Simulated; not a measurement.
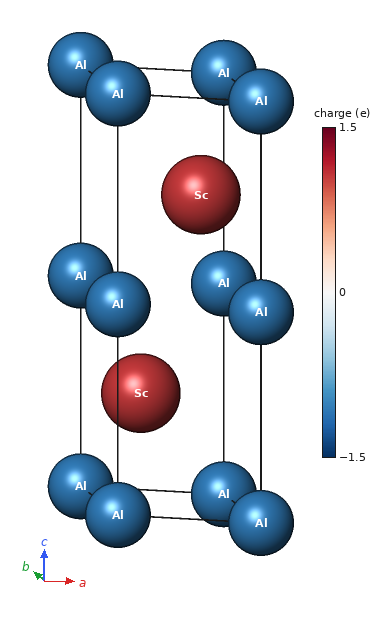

This spheres-only model is shown slightly off an axis. One simulation cell is framed, with atoms on its boundary repeated. The atoms of this ScAl cell are coloured by their Bader charge.

The calculation used DFT PBE, scalar-relativistic, plane waves, PAW, with an energy cutoff of 420 eV, an 18×18×6 mesh of k-points, Gaussian smearing of 0.1 eV, no spin polarisation.

**Describe the charge distribution among the elements.**

Most positive: Sc; most negative: Al. Charges: about Sc +1.1 e; Al -1.1 e.

Provenance: a structure type filled with these elements by a generator (whether the compound takes this form wasn't checked). Earlier steps of the study may have refined or changed the cell and positions. A calculation with the program used it as input.

The PBE single point behind this (4 atoms in its input) took 98 s (wall time) on one thread of Intel Xeon Platinum 8259CL (Skylake/Cascade Lake), with a peak memory of 0.64 GiB. The host was shared with other jobs. The program was a development build.
